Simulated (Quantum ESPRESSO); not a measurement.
# ZnO (Pm-3m) in Quantum ESPRESSO: convergence with SCF threshold

Aim: find how far SCF threshold must go before the results for ZnO settle, at PBEsol. This setting moves, with any that are tied to it; all else stays.

Everything below comes from runs of Quantum ESPRESSO 7.5. Logs are shortened: lines on timing, memory, paths and dates and some standing lists are left out, and cuts for length are marked.

## (1) The crystal as given

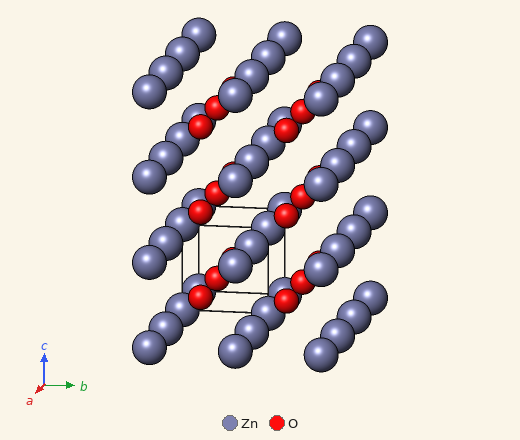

The structure, seen slightly off an axis (zinc blue, oxygen red).

The cell was built by a generator and needn't be a form met in nature.

## (2) With SCF threshold 0.001 Ry

Contents of pw.in:

```
&CONTROL
  calculation = 'scf'
  prefix = 'pwscf'
  outdir = './tmp'
  pseudo_dir = './pseudo'
  tprnfor = .true.
  tstress = .true.
  disk_io = 'nowf'
/
&SYSTEM
  ibrav = 0
  nat = 2
  ntyp = 2
  ecutwfc = 56
  ecutrho = 448
  nbnd = 20
  occupations = 'smearing'
  smearing = 'fd'
  degauss = 0.00999582
/
&ELECTRONS
  conv_thr = 0.001
  electron_maxstep = 120
  mixing_beta = 0.5
/
ATOMIC_SPECIES
Zn    65.3800 zn_pbesol_v1.uspp.F.UPF
O     15.9990 o_pbesol_v1.2.uspp.F.UPF
CELL_PARAMETERS angstrom
   2.6882100000    0.0000000000    0.0000000000
   0.0000000000    2.6882100000    0.0000000000
   0.0000000000    0.0000000000    2.6882100000
ATOMIC_POSITIONS crystal
Zn     0.0000000000    0.0000000000    0.0000000000
O      0.5000000000    0.5000000000    0.5000000000
K_POINTS automatic
10 10 10 0 0 0
```

Potentials or basis: GBRV 1.5 PBEsol.

Run with:

```sh
> OMP_NUM_THREADS=1 pw.x -in pw.in > pw.out
```

Wall time 7.6 s (1 thread of Arm Neoverse V1, shared host); peak memory 0.14 GiB.

Results:

```
Free energy            : -6713.5639 eV
Pressure               : 48.5 GPa
Band gap on the k mesh : none (metal or under the smearing width)
```

## (3) With SCF threshold 0.0001 Ry

Changes to pw.in since step 2:

```diff
@@ -21,3 +21,3 @@
 &ELECTRONS
-  conv_thr = 0.001
+  conv_thr = 0.0001
   electron_maxstep = 120
```

Potentials or basis: GBRV 1.5 PBEsol.

Run with:

```sh
> OMP_NUM_THREADS=1 pw.x -in pw.in > pw.out
```

Wall time 9.1 s (1 thread of Arm Neoverse V1, shared host); peak memory 0.14 GiB.

Results:

| Quantity | Value |
| --- | --- |
| Free energy | -6713.5662 eV |
| Pressure | -10.2 GPa |
| Band gap on the k mesh | none (metal or under the smearing width) |

## (4) With SCF threshold 1e-05 Ry

Changes to pw.in since step 3:

```diff
@@ -21,3 +21,3 @@
 &ELECTRONS
-  conv_thr = 0.0001
+  conv_thr = 1d-05
   electron_maxstep = 120
```

Run with:

```sh
> OMP_NUM_THREADS=1 pw.x -in pw.in > pw.out
```

It took 9 s on 1 thread of Arm Neoverse V1, shared host; peak memory 0.14 GiB.

Results:

| Item | Value |
| --- | --- |
| Free energy | -6713.5662 eV |
| Pressure | -10.2 GPa |
| Band gap on the k mesh | none (metal or under the smearing width) |

## (5) With SCF threshold 1e-06 Ry

Changes to pw.in since step 4:

```diff
@@ -21,3 +21,3 @@
 &ELECTRONS
-  conv_thr = 1d-05
+  conv_thr = 1d-06
   electron_maxstep = 120
```

Run with:

```sh
> OMP_NUM_THREADS=1 pw.x -in pw.in > pw.out
```

Wall time 12 s (1 thread of Arm Neoverse V1, shared host); peak memory 0.14 GiB.

Results:

- Free energy: -6713.5662 eV
- Pressure: -7.3 GPa
- Band gap on the k mesh: none (metal or under the smearing width)

## (6) With SCF threshold 1e-07 Ry

Changes to pw.in since step 5:

```diff
@@ -21,3 +21,3 @@
 &ELECTRONS
-  conv_thr = 1d-06
+  conv_thr = 1d-07
   electron_maxstep = 120
```

Potentials or basis: GBRV 1.5 PBEsol.

Run with:

```sh
> OMP_NUM_THREADS=1 pw.x -in pw.in > pw.out
```

It took 12 s on 1 thread of Arm Neoverse V1, shared host; peak memory 0.14 GiB.

Results (log left out):

```
Free energy            : -6713.5662 eV
Pressure               : -7.3 GPa
Band gap on the k mesh : none (metal or under the smearing width)
```

## (7) With SCF threshold 1e-08 Ry

Changes to pw.in since step 6:

```diff
@@ -21,3 +21,3 @@
 &ELECTRONS
-  conv_thr = 1d-07
+  conv_thr = 1d-08
   electron_maxstep = 120
```

Run with:

```sh
> OMP_NUM_THREADS=1 pw.x -in pw.in > pw.out
```

It took 12 s on 1 thread of Arm Neoverse V1, shared host; peak memory 0.14 GiB.

The run converged. Its results:

```
Free energy            : -6713.5662 eV
Pressure               : -7.3 GPa
Band gap on the k mesh : none (metal or under the smearing width)
```

## (8) With SCF threshold 1e-10 Ry

Changes to pw.in since step 7:

```diff
@@ -21,3 +21,3 @@
 &ELECTRONS
-  conv_thr = 1d-08
+  conv_thr = 1d-10
   electron_maxstep = 120
```

Run with:

```sh
> OMP_NUM_THREADS=1 pw.x -in pw.in > pw.out
```

It took 15 s on 1 thread of Arm Neoverse V1, shared host; peak memory 0.14 GiB.

Results (log left out):

```
Free energy            : -6713.5662 eV
Pressure               : -7.4 GPa
Band gap on the k mesh : none (metal or under the smearing width)
```

## (9) With SCF threshold 1e-12 Ry

Changes to pw.in since step 8:

```diff
@@ -21,3 +21,3 @@
 &ELECTRONS
-  conv_thr = 1d-10
+  conv_thr = 1d-12
   electron_maxstep = 120
```

Potentials or basis: GBRV 1.5 PBEsol.

Run with:

```sh
> OMP_NUM_THREADS=1 pw.x -in pw.in > pw.out
```

pw.out:

```text
This program is part of the open-source Quantum ESPRESSO suite
     for quantum simulation of materials; please cite
[... 9 lines left out ...]
     --------------------
     sticks:   dense  smooth     PW     G-vecs:    dense   smooth      PW
     Sum         925     465    145                20863     7441    1357

     Using Slab Decomposition

     bravais-lattice index     =            0
     lattice parameter (alat)  =       5.0800  a.u.
     unit-cell volume          =     131.0950 (a.u.)^3
     number of atoms/cell      =            2
     number of atomic types    =            2
     number of electrons       =        26.00
     number of Kohn-Sham states=           20
     kinetic-energy cutoff     =      56.0000  Ry
     charge density cutoff     =     448.0000  Ry
     scf convergence threshold =      1.0E-12
     mixing beta               =       0.5000
     number of iterations used =            8  plain     mixing
     Exchange-correlation= SLA  PW   PSX  PSC
                           (   1   4  10   8   0   0   0)

     celldm(1)=   5.079981  celldm(2)=   0.000000  celldm(3)=   0.000000
     celldm(4)=   0.000000  celldm(5)=   0.000000  celldm(6)=   0.000000

     crystal axes: (cart. coord. in units of alat)
               a(1) = (   1.000000   0.000000   0.000000 )
               a(2) = (   0.000000   1.000000   0.000000 )
               a(3) = (   0.000000   0.000000   1.000000 )

     reciprocal axes: (cart. coord. in units 2 pi/alat)
               b(1) = (  1.000000  0.000000  0.000000 )
               b(2) = (  0.000000  1.000000  0.000000 )
               b(3) = (  0.000000  0.000000  1.000000 )

     PseudoPot. # 1 for Zn read from file:
     zn_pbesol_v1.uspp.F.UPF
     Pseudo is Ultrasoft, Zval = 20.0
     Generated by new atomic code, or converted to UPF format
     Using radial grid of  943 points,  6 beta functions with:
                l(1) =   0
[... 34 lines left out ...]
                       cart. coord. in units 2pi/alat
        k(    1) = (   0.0000000   0.0000000   0.0000000), wk =   0.0020000
        k(    2) = (   0.0000000   0.0000000   0.1000000), wk =   0.0120000
        k(    3) = (   0.0000000   0.0000000   0.2000000), wk =   0.0120000
        k(    4) = (   0.0000000   0.0000000   0.3000000), wk =   0.0120000
        k(    5) = (   0.0000000   0.0000000   0.4000000), wk =   0.0120000
        k(    6) = (   0.0000000   0.0000000  -0.5000000), wk =   0.0060000
[... 48 lines left out ...]
        k(   55) = (   0.4000000  -0.5000000  -0.5000000), wk =   0.0120000
        k(   56) = (  -0.5000000  -0.5000000  -0.5000000), wk =   0.0020000

     Dense  grid:    20863 G-vectors     FFT dimensions: (  36,  36,  36)

     Smooth grid:     7441 G-vectors     FFT dimensions: (  25,  25,  25)

     Initial potential from superposition of free atoms

     starting charge      25.9999, renormalised to      26.0000
     Starting wfcs are   17 randomized atomic wfcs +    3 random wfcs

     Self-consistent Calculation

     iteration #  1     ecut=    56.00 Ry     beta= 0.50
     Davidson diagonalization with overlap
     ethr =  1.00E-02,  avg # of iterations =  3.8

     total energy              =    -493.27397615 Ry
     estimated scf accuracy    <       0.43332730 Ry
[... 64 lines left out ...]
     iteration # 11     ecut=    56.00 Ry     beta= 0.50
     Davidson diagonalization with overlap
     ethr =  1.00E-13,  avg # of iterations =  1.0

     End of self-consistent calculation

          k = 0.0000 0.0000 0.0000 (   925 PWs)   bands (ev):

  -112.0716 -66.4117 -66.4117 -66.4117  -6.0609   5.8682   5.8682   6.9558
     6.9558   6.9558  11.1092  11.1092  11.1092  11.4554  26.2685  26.2685
    29.5776  29.5776  29.5776  43.7491
[... 321 lines left out ...]
  -112.0682 -66.4268 -66.4268 -66.4250  -3.2864   5.2616   5.2616   5.3634
     7.1253   7.2318  10.5577  10.5577  10.9929  17.0652  18.2036  18.2036
    22.7290  32.2677  32.8118  32.8118

          k =-0.5000-0.5000-0.5000 (   912 PWs)   bands (ev):

  -112.0681 -66.4266 -66.4266 -66.4266  -3.1903   5.1887   5.1887   5.1887
     7.2335   7.2335  10.9135  10.9135  10.9135  17.7045  17.7045  17.7045
    21.5707  32.7648  32.7648  32.7648

     the Fermi energy is    12.7497 ev

!    total energy              =    -493.43801803 Ry
     estimated scf accuracy    <          1.3E-13 Ry
     smearing contrib. (-TS)   =      -0.00055692 Ry
     internal energy E=F+TS    =    -493.43746111 Ry

     The total energy is F=E-TS. E is the sum of the following terms:
     one-electron contribution =    -352.70291934 Ry
     hartree contribution      =     189.64547035 Ry
     xc contribution           =     -48.97611947 Ry
     ewald contribution        =    -281.40389265 Ry

     convergence has been achieved in  11 iterations

     Forces acting on atoms (cartesian axes, Ry/au):

     atom    1 type  1   force =     0.00000000    0.00000000    0.00000000
     atom    2 type  2   force =     0.00000000    0.00000000    0.00000000

     Total force =     0.000000     Total SCF correction =     0.000000

     Computing stress (Cartesian axis) and pressure

          total   stress  (Ry/bohr**3)                   (kbar)     P=      -73.95
  -0.00050272   0.00000000   0.00000000          -73.95        0.00        0.00
   0.00000000  -0.00050272   0.00000000            0.00      -73.95        0.00
   0.00000000   0.00000000  -0.00050272            0.00        0.00      -73.95

=------------------------------------------------------------------------------=
   JOB DONE.
=------------------------------------------------------------------------------=
```

Wall time 17 s (1 thread of Arm Neoverse V1, shared host); peak memory 0.14 GiB.

Results:

```yaml
Free_energy: -6713.5662 eV
Pressure: -7.4 GPa
Band_gap_on_the_k_mesh: none (metal or under the smearing width)
```

## (10) The series at a glance

```tsv
SCF threshold	energy less the tightest run, at zero smearing (meV/atom)	pressure (GPa)	SCF cycles	CPU time (s)	peak memory (GiB)
0.001 Ry	1.13	48.52	4	7.6	0.14
0.0001 Ry	0.02	-10.24	5	9.1	0.14
1e-05 Ry	0.02	-10.24	5	9	0.14
1e-06 Ry	0.00	-7.34	7	12	0.14
1e-07 Ry	0.00	-7.34	7	12	0.14
1e-08 Ry	0.00	-7.34	7	12	0.14
1e-10 Ry	0.00	-7.41	9	15	0.14
1e-12 Ry	0.00	-7.40	11	17	0.14
```

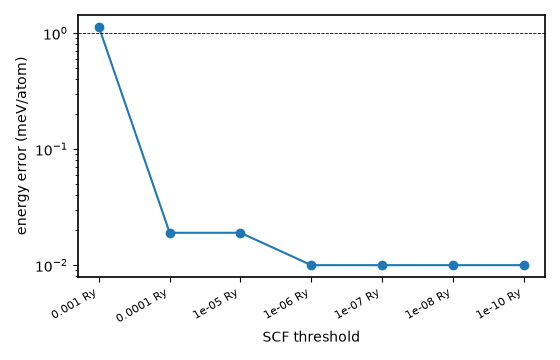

Size of the energy error against the tightest run, which is left out; errors under 0.01 meV/atom are drawn at 0.01, and the dashed line marks 1 meV/atom.

Against the tightest run, the energy stays within 1 meV/atom from 0.0001 Ry on; the pressure stays within 0.1 GPa from 1e-06 Ry on. The tightest run that finished is the yardstick and may itself not be fully converged.
